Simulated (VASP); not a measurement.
Run report: W$_{3}$N$_{4}$, molecular dynamics (part 1 of 5)

The run: molecular dynamics of W$_{3}$N$_{4}$ (7 atoms in the cell). Method and program: Kohn-Sham DFT of a periodic cell, PBE, VASP PAW PBE potentials, recommended, no spin polarisation (VASP 6.6.1).

The structure was built on a prototype by a generator; it need not be a known phase.

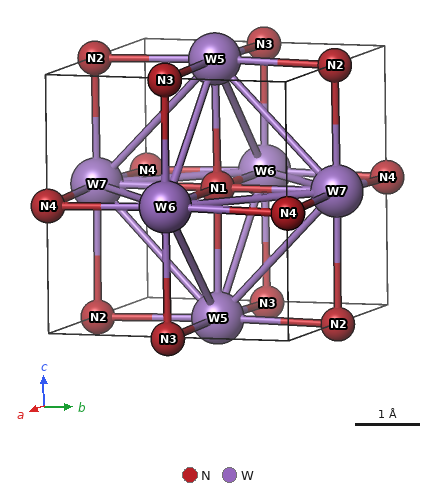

Figure 1. The input geometry (ball-and-stick view of the cell of the calculation, seen slightly off an axis; atoms are numbered from 1 in the order of the input). Near neighbours in the crystal (not all of them lie inside the picture): N has 6 W at 1.99 to 2.07 Å; N has 4 W at 1.99 to 2.11 Å; W has 6 N at 1.99 to 2.11 Å and 8 W at 2.82 to 2.95 Å.

## INCAR
```
SYSTEM = W3N4
PREC = Accurate
ENCUT = 520
EDIFF = 1E-5
ISMEAR = -1
SIGMA = 0.05
LREAL = .False.
LASPH = .True.
NELM = 100
ALGO = Fast
ISIF = 2
LWAVE = .False.
LCHARG = .False.
GGA = PE
IBRION = 0
NSW = 40
POTIM = 1.0
TEBEG = 900.0
TEEND = 900.0
ISYM = 0
NELMIN = 4
RANDOM_SEED = 554284 0 0
MDALGO = 2
SMASS = 0
```

## KPOINTS
```
regular mesh
0
Gamma
  4 4 4
  0 0 0
```

## POSCAR
```
W3N4
1.0
    4.0295070000      0.0235170000      0.0617990000
    0.0235170000      4.0899190000      0.0671270000
    0.0617990000      0.0671270000      4.1174950000
N W
4 3
Direct
    0.4934030000      0.5019740000      0.5067360000
    0.5080470000      0.0018230000      0.9956730000
    0.0103890000      0.5011290000      0.9951190000
    0.9977000000      0.0027090000      0.4921820000
    0.5028920000      0.4999840000      0.0050300000
    0.0001080000      0.4933230000      0.5031300000
    0.4909370000      0.9978420000      0.5073110000
```

Run on 1 thread of Intel Xeon (Sapphire Rapids), 64 GiB of memory available, shared host.

Command:
```bash
cat potpaw_PBE.64/N/POTCAR potpaw_PBE.64/W_sv/POTCAR > POTCAR
mpirun -np 1 vasp_std > vasp.out
```

## OSZICAR
```
N       E                     dE             d eps       ncg     rms          rms(c)
DAV:   1     0.775757073940E+03    0.77576E+03   -0.36406E+04  2768   0.194E+03
DAV:   2    -0.208018545539E+02   -0.79656E+03   -0.77420E+03  2857   0.595E+02
DAV:   3    -0.817141060367E+02   -0.60912E+02   -0.59013E+02  3127   0.153E+02
DAV:   4    -0.835676061146E+02   -0.18535E+01   -0.17718E+01  3259   0.252E+01
DAV:   5    -0.836102168460E+02   -0.42611E-01   -0.42181E-01  3218   0.327E+00    0.701E+01
RMM:   6    -0.709852721903E+02    0.12625E+02   -0.58908E+01  3194   0.347E+01    0.276E+01
RMM:   7    -0.711060397513E+02   -0.12077E+00   -0.67978E+00  3031   0.154E+01    0.147E+01
RMM:   8    -0.711622209730E+02   -0.56181E-01   -0.17925E+00  3263   0.498E+00    0.169E+00
RMM:   9    -0.711618318188E+02    0.38915E-03   -0.24698E-01  3289   0.223E+00    0.702E-01
RMM:  10    -0.711602747682E+02    0.15571E-02   -0.65703E-02  3435   0.105E+00    0.360E-01
RMM:  11    -0.711614059187E+02   -0.11312E-02   -0.15490E-02  3372   0.478E-01    0.165E-01
RMM:  12    -0.711616482936E+02   -0.24237E-03   -0.39749E-03  3392   0.232E-01    0.771E-02
RMM:  13    -0.711618074479E+02   -0.15915E-03   -0.16025E-03  3443   0.121E-01    0.275E-02
RMM:  14    -0.711618616557E+02   -0.54208E-04   -0.54238E-04  2524   0.592E-02    0.194E-02
RMM:  15    -0.711618852433E+02   -0.23588E-04   -0.23942E-04  1808   0.306E-02    0.394E-03
RMM:  16    -0.711618942682E+02   -0.90249E-05   -0.91928E-05  1676   0.162E-02
      1 T=   902. E= -.70462494E+02 F= -.71161894E+02 E0= -.71141039E+02  EK= 0.69940E+00 SP= 0.00E+00 SK= 0.00E+00
       N       E                     dE             d eps       ncg     rms          rms(c)
DAV:   1    -0.711600882229E+02    0.17970E-02   -0.18011E+00  2899   0.926E+00    0.223E-01
RMM:   2    -0.711642553930E+02   -0.41672E-02   -0.49574E-02  3200   0.147E+00    0.131E-01
RMM:   3    -0.711649951376E+02   -0.73974E-03   -0.10455E-02  3100   0.542E-01    0.884E-02
RMM:   4    -0.711650387116E+02   -0.43574E-04   -0.21105E-03  3340   0.222E-01    0.522E-02
RMM:   5    -0.711650332948E+02    0.54168E-05   -0.47818E-04  3235   0.116E-01    0.237E-02
RMM:   6    -0.711650393141E+02   -0.60193E-05   -0.13521E-04  3084   0.582E-02    0.137E-02
RMM:   7    -0.711650416455E+02   -0.23315E-05   -0.32820E-05  1771   0.280E-02
      2 T=   904. E= -.70463955E+02 F= -.71165042E+02 E0= -.71143894E+02  EK= 0.70105E+00 SP= 0.35E-04 SK= 0.15E-06
       N       E                     dE             d eps       ncg     rms          rms(c)
DAV:   1    -0.711632498089E+02    0.17895E-02   -0.16232E-02  4032   0.305E+00    0.562E-02
RMM:   2    -0.711635904836E+02   -0.34067E-03   -0.36488E-03  2803   0.352E-01    0.348E-02
RMM:   3    -0.711636163800E+02   -0.25896E-04   -0.39708E-04  2719   0.111E-01    0.286E-02
RMM:   4    -0.711636224617E+02   -0.60818E-05   -0.91779E-05  2553   0.392E-02
      3 T=   902. E= -.70464048E+02 F= -.71163622E+02 E0= -.71142541E+02  EK= 0.69942E+00 SP= 0.15E-03 SK= 0.73E-06
       N       E                     dE             d eps       ncg     rms          rms(c)
DAV:   1    -0.711574947458E+02    0.61216E-02   -0.12931E-02  4364   0.296E+00    0.416E-02
RMM:   2    -0.711575540753E+02   -0.59330E-04   -0.81280E-04  2684   0.170E-01    0.204E-02
RMM:   3    -0.711575616325E+02   -0.75572E-05   -0.12271E-04  2627   0.578E-02    0.169E-02
RMM:   4    -0.711575622011E+02   -0.56859E-06   -0.22521E-05  1778   0.246E-02
      4 T=   894. E= -.70464028E+02 F= -.71157562E+02 E0= -.71136483E+02  EK= 0.69323E+00 SP= 0.30E-03 SK= 0.66E-06
       N       E                     dE             d eps       ncg     rms          rms(c)
DAV:   1    -0.711471914065E+02    0.10370E-01   -0.11798E-02  4653   0.296E+00    0.383E-02
RMM:   2    -0.711472701348E+02   -0.78728E-04   -0.97891E-04  2696   0.156E-01    0.277E-02
RMM:   3    -0.711472842855E+02   -0.14151E-04   -0.15917E-04  2486   0.532E-02    0.158E-02
RMM:   4    -0.711472861323E+02   -0.18468E-05   -0.30433E-05  1775   0.237E-02
      5 T=   881. E= -.70463945E+02 F= -.71147286E+02 E0= -.71125923E+02  EK= 0.68299E+00 SP= 0.35E-03 SK= 0.12E-06
       N       E                     dE             d eps       ncg     rms          rms(c)
DAV:   1    -0.711338213951E+02    0.13463E-01   -0.13359E-02  4162   0.293E+00    0.226E-02
RMM:   2    -0.711338834675E+02   -0.62072E-04   -0.80742E-04  2626   0.164E-01    0.124E-02
RMM:   3    -0.711338948365E+02   -0.11369E-04   -0.12938E-04  2376   0.541E-02    0.890E-03
RMM:   4    -0.711338960826E+02   -0.12461E-05   -0.19846E-05  1706   0.221E-02
      6 T=   864. E= -.70463840E+02 F= -.71133896E+02 E0= -.71112089E+02  EK= 0.67002E+00 SP= 0.27E-04 SK= 0.96E-05
       N       E                     dE             d eps       ncg     rms          rms(c)
DAV:   1    -0.711188328901E+02    0.15062E-01   -0.11136E-02  3958   0.290E+00    0.188E-02
RMM:   2    -0.711188905319E+02   -0.57642E-04   -0.76321E-04  2620   0.152E-01    0.117E-02
RMM:   3    -0.711189038766E+02   -0.13345E-04   -0.15500E-04  2376   0.511E-02    0.911E-03
RMM:   4    -0.711189057571E+02   -0.18806E-05   -0.25318E-05  1693   0.208E-02
      7 T=   846. E= -.70463737E+02 F= -.71118906E+02 E0= -.71096875E+02  EK= 0.65608E+00 SP= -.97E-03 SK= 0.59E-04
       N       E                     dE             d eps       ncg     rms          rms(c)
DAV:   1    -0.711037292799E+02    0.15175E-01   -0.10942E-02  4018   0.286E+00    0.245E-02
RMM:   2    -0.711038060241E+02   -0.76744E-04   -0.99444E-04  2629   0.159E-01    0.153E-02
RMM:   3    -0.711038177083E+02   -0.11684E-04   -0.15176E-04  2416   0.537E-02    0.111E-02
RMM:   4    -0.711038192368E+02   -0.15285E-05   -0.26804E-05  1720   0.226E-02
      8 T=   829. E= -.70463677E+02 F= -.71103819E+02 E0= -.71081900E+02  EK= 0.64294E+00 SP= -.30E-02 SK= 0.20E-03
       N       E                     dE             d eps       ncg     rms          rms(c)
DAV:   1    -0.710897179882E+02    0.14100E-01   -0.11379E-02  3859   0.284E+00    0.209E-02
RMM:   2    -0.710897787160E+02   -0.60728E-04   -0.78422E-04  2584   0.154E-01    0.126E-02
RMM:   3    -0.710897905617E+02   -0.11846E-04   -0.14185E-04  2380   0.522E-02    0.827E-03
RMM:   4    -0.710897921994E+02   -0.16377E-05   -0.23692E-05  1693   0.218E-02
      9 T=   815. E= -.70463639E+02 F= -.71089792E+02 E0= -.71068010E+02  EK= 0.63203E+00 SP= -.64E-02 SK= 0.49E-03
       N       E                     dE             d eps       ncg     rms          rms(c)
DAV:   1    -0.710777023432E+02    0.12088E-01   -0.11386E-02  3888   0.281E+00    0.147E-02
RMM:   2    -0.710777595779E+02   -0.57235E-04   -0.71107E-04  2520   0.148E-01    0.117E-02
RMM:   3    -0.710777708424E+02   -0.11265E-04   -0.12241E-04  2271   0.485E-02    0.975E-03
RMM:   4    -0.710777722171E+02   -0.13747E-05   -0.18915E-05  1676   0.195E-02
     10 T=   805. E= -.70463598E+02 F= -.71077772E+02 E0= -.71055896E+02  EK= 0.62453E+00 SP= -.11E-01 SK= 0.99E-03
       N       E                     dE             d eps       ncg     rms          rms(c)
DAV:   1    -0.710686392490E+02    0.91316E-02   -0.11386E-02  3741   0.280E+00    0.164E-02
RMM:   2    -0.710686962742E+02   -0.57025E-04   -0.69505E-04  2533   0.145E-01    0.159E-02
RMM:   3    -0.710687091637E+02   -0.12890E-04   -0.13445E-04  2304   0.485E-02    0.109E-02
RMM:   4    -0.710687106836E+02   -0.15199E-05   -0.21693E-05  1694   0.199E-02
     11 T=   801. E= -.70463533E+02 F= -.71068711E+02 E0= -.71046459E+02  EK= 0.62158E+00 SP= -.18E-01 SK= 0.17E-02
       N       E                     dE             d eps       ncg     rms          rms(c)
DAV:   1    -0.710636425631E+02    0.50666E-02   -0.10486E-02  4035   0.278E+00    0.166E-02
RMM:   2    -0.710637250015E+02   -0.82438E-04   -0.95600E-04  2625   0.150E-01    0.154E-02
RMM:   3    -0.710637379747E+02   -0.12973E-04   -0.14824E-04  2319   0.505E-02    0.965E-03
RMM:   4    -0.710637393879E+02   -0.14131E-05   -0.22403E-05  1699   0.200E-02
     12 T=   805. E= -.70463443E+02 F= -.71063739E+02 E0= -.71040942E+02  EK= 0.62440E+00 SP= -.27E-01 SK= 0.27E-02
       N       E                     dE             d eps       ncg     rms          rms(c)
DAV:   1    -0.710641230404E+02   -0.38507E-03   -0.10667E-02  3690   0.278E+00    0.149E-02
RMM:   2    -0.710642037547E+02   -0.80714E-04   -0.92013E-04  2565   0.147E-01    0.169E-02
RMM:   3    -0.710642143777E+02   -0.10623E-04   -0.13283E-04  2278   0.500E-02    0.937E-03
RMM:   4    -0.710642158806E+02   -0.15030E-05   -0.22217E-05  1667   0.201E-02
     13 T=   818. E= -.70463357E+02 F= -.71064216E+02 E0= -.71041098E+02  EK= 0.63436E+00 SP= -.37E-01 SK= 0.37E-02
       N       E                     dE             d eps       ncg     rms          rms(c)
DAV:   1    -0.710713234828E+02   -0.71091E-02   -0.10128E-02  4031   0.278E+00    0.146E-02
RMM:   2    -0.710713724926E+02   -0.49010E-04   -0.60995E-04  2616   0.143E-01    0.159E-02
RMM:   3    -0.710713802479E+02   -0.77553E-05   -0.99501E-05  2217   0.471E-02    0.981E-03
RMM:   4    -0.710713807940E+02   -0.54615E-06   -0.15173E-05  1661   0.187E-02
     14 T=   841. E= -.70463297E+02 F= -.71071381E+02 E0= -.71048424E+02  EK= 0.65261E+00 SP= -.49E-01 SK= 0.47E-02
       N       E                     dE             d eps       ncg     rms          rms(c)
DAV:   1    -0.710859602738E+02   -0.14580E-01   -0.80310E-03  3999   0.282E+00    0.137E-02
RMM:   2    -0.710860286735E+02   -0.68400E-04   -0.79862E-04  2654   0.141E-01    0.126E-02
RMM:   3    -0.710860418792E+02   -0.13206E-04   -0.14531E-04  2195   0.475E-02    0.866E-03
RMM:   4    -0.710860433055E+02   -0.14264E-05   -0.25315E-05  1676   0.197E-02
     15 T=   876. E= -.70463268E+02 F= -.71086043E+02 E0= -.71063609E+02  EK= 0.67975E+00 SP= -.62E-01 SK= 0.53E-02
       N       E                     dE             d eps       ncg     rms          rms(c)
DAV:   1    -0.711084941388E+02   -0.22452E-01   -0.97521E-03  3978   0.286E+00    0.112E-02
RMM:   2    -0.711085481967E+02   -0.54058E-04   -0.67043E-04  2626   0.143E-01    0.788E-03
RMM:   3    -0.711085572501E+02   -0.90534E-05   -0.11009E-04  2181   0.469E-02    0.661E-03
RMM:   4    -0.711085580569E+02   -0.80679E-06   -0.16108E-05  1631   0.180E-02
     16 T=   923. E= -.70463272E+02 F= -.71108558E+02 E0= -.71086811E+02  EK= 0.71573E+00 SP= -.76E-01 SK= 0.53E-02
       N       E                     dE             d eps       ncg     rms          rms(c)
DAV:   1    -0.711387779181E+02   -0.30221E-01   -0.76882E-03  4069   0.293E+00    0.121E-02
RMM:   2    -0.711388351829E+02   -0.57265E-04   -0.70880E-04  2642   0.137E-01    0.926E-03
RMM:   3    -0.711388450918E+02   -0.99089E-05   -0.12031E-04  2168   0.452E-02    0.725E-03
RMM:   4    -0.711388465021E+02   -0.14103E-05   -0.20882E-05  1627   0.178E-02
     17 T=   980. E= -.70463320E+02 F= -.71138847E+02 E0= -.71117905E+02  EK= 0.75973E+00 SP= -.89E-01 SK= 0.46E-02
       N       E                     dE             d eps       ncg     rms          rms(c)
DAV:   1    -0.711762434553E+02   -0.37398E-01   -0.91410E-03  4128   0.301E+00    0.141E-02
RMM:   2    -0.711762987468E+02   -0.55292E-04   -0.73333E-04  2613   0.152E-01    0.100E-02
RMM:   3    -0.711763055112E+02   -0.67645E-05   -0.95610E-05  2247   0.490E-02    0.696E-03
RMM:   4    -0.711763058022E+02   -0.29096E-06   -0.13626E-05  1620   0.189E-02
     18 T=  1044. E= -.70463443E+02 F= -.71176306E+02 E0= -.71156263E+02  EK= 0.80996E+00 SP= -.10E+00 SK= 0.31E-02
       N       E                     dE             d eps       ncg     rms          rms(c)
DAV:   1    -0.712196864037E+02   -0.43381E-01   -0.86700E-03  4108   0.312E+00    0.130E-02
RMM:   2    -0.712197543837E+02   -0.67980E-04   -0.83674E-04  2637   0.157E-01    0.917E-03
RMM:   3    -0.712197640647E+02   -0.96810E-05   -0.12404E-04  2296   0.508E-02    0.794E-03
RMM:   4    -0.712197641690E+02   -0.10423E-06   -0.20163E-05  1653   0.199E-02
     19 T=  1114. E= -.70463621E+02 F= -.71219764E+02 E0= -.71200618E+02  EK= 0.86365E+00 SP= -.11E+00 SK= 0.14E-02
       N       E                     dE             d eps       ncg     rms          rms(c)
DAV:   1    -0.712675685208E+02   -0.47804E-01   -0.96431E-03  4219   0.323E+00    0.120E-02
RMM:   2    -0.712676387118E+02   -0.70191E-04   -0.85075E-04  2637   0.167E-01    0.113E-02
RMM:   3    -0.712676466994E+02   -0.79876E-05   -0.11125E-04  2345   0.531E-02    0.958E-03
RMM:   4    -0.712676457125E+02    0.98691E-06   -0.18594E-05  1685   0.211E-02
     20 T=  1183. E= -.70463835E+02 F= -.71267646E+02 E0= -.71249364E+02  EK= 0.91714E+00 SP= -.11E+00 SK= 0.14E-03
       N       E                     dE             d eps       ncg     rms          rms(c)
DAV:   1    -0.713180447238E+02   -0.50398E-01   -0.97198E-03  4158   0.334E+00    0.138E-02
RMM:   2    -0.713181457958E+02   -0.10107E-03   -0.11870E-03  2646   0.176E-01    0.117E-02
RMM:   3    -0.713181597717E+02   -0.13976E-04   -0.16535E-04  2403   0.569E-02    0.942E-03
RMM:   4    -0.713181599545E+02   -0.18277E-06   -0.27281E-05  1705   0.228E-02
     21 T=  1246. E= -.70464063E+02 F= -.71318160E+02 E0= -.71300803E+02  EK= 0.96625E+00 SP= -.11E+00 SK= 0.44E-03
       N       E                     dE             d eps       ncg     rms          rms(c)
DAV:   1    -0.713692924862E+02   -0.51133E-01   -0.11337E-02  4039   0.344E+00    0.150E-02
RMM:   2    -0.713693633809E+02   -0.70895E-04   -0.87952E-04  2628   0.170E-01    0.129E-02
RMM:   3    -0.713693741953E+02   -0.10814E-04   -0.12816E-04  2324   0.541E-02    0.919E-03
RMM:   4    -0.713693746556E+02   -0.46035E-06   -0.19785E-05  1684   0.212E-02
     22 T=  1298. E= -.70464269E+02 F= -.71369375E+02 E0= -.71353052E+02  EK= 0.10066E+01 SP= -.11E+00 SK= 0.36E-02
       N       E                     dE             d eps       ncg     rms          rms(c)
DAV:   1    -0.714192557128E+02   -0.49882E-01   -0.96394E-03  4121   0.352E+00    0.150E-02
RMM:   2    -0.714193130137E+02   -0.57301E-04   -0.72776E-04  2608   0.162E-01    0.123E-02
RMM:   3    -0.714193208814E+02   -0.78677E-05   -0.95809E-05  2269   0.506E-02    0.902E-03
RMM:   4    -0.714193206917E+02    0.18966E-06   -0.14760E-05  1624   0.198E-02
     23 T=  1333. E= -.70464418E+02 F= -.71419321E+02 E0= -.71404082E+02  EK= 0.10342E+01 SP= -.90E-01 SK= 0.11E-01
       N       E                     dE             d eps       ncg     rms          rms(c)
DAV:   1    -0.714660723776E+02   -0.46751E-01   -0.85445E-03  4052   0.359E+00    0.127E-02
RMM:   2    -0.714661281248E+02   -0.55747E-04   -0.68034E-04  2600   0.157E-01    0.128E-02
RMM:   3    -0.714661343729E+02   -0.62481E-05   -0.79645E-05  2202   0.482E-02    0.100E-02
RMM:   4    -0.714661335238E+02    0.84909E-06   -0.15365E-05  1640   0.198E-02
     24 T=  1348. E= -.70464450E+02 F= -.71466134E+02 E0= -.71451895E+02  EK= 0.10458E+01 SP= -.66E-01 SK= 0.22E-01
       N       E                     dE             d eps       ncg     rms          rms(c)
DAV:   1    -0.715082930286E+02   -0.42159E-01   -0.78262E-03  4149   0.363E+00    0.128E-02
RMM:   2    -0.715083440812E+02   -0.51053E-04   -0.62378E-04  2605   0.152E-01    0.133E-02
RMM:   3    -0.715083509163E+02   -0.68351E-05   -0.80333E-05  2120   0.463E-02    0.103E-02
RMM:   4    -0.715083504492E+02    0.46710E-06   -0.13930E-05  1617   0.187E-02
     25 T=  1341. E= -.70464361E+02 F= -.71508350E+02 E0= -.71494943E+02  EK= 0.10400E+01 SP= -.34E-01 SK= 0.38E-01
       N       E                     dE             d eps       ncg     rms          rms(c)
```

The PBE dynamics run behind this (7 atoms in its input) needed 11 min on one MPI rank of Intel Xeon Platinum 8488C (Sapphire Rapids). The machine was shared, so the time is rough.
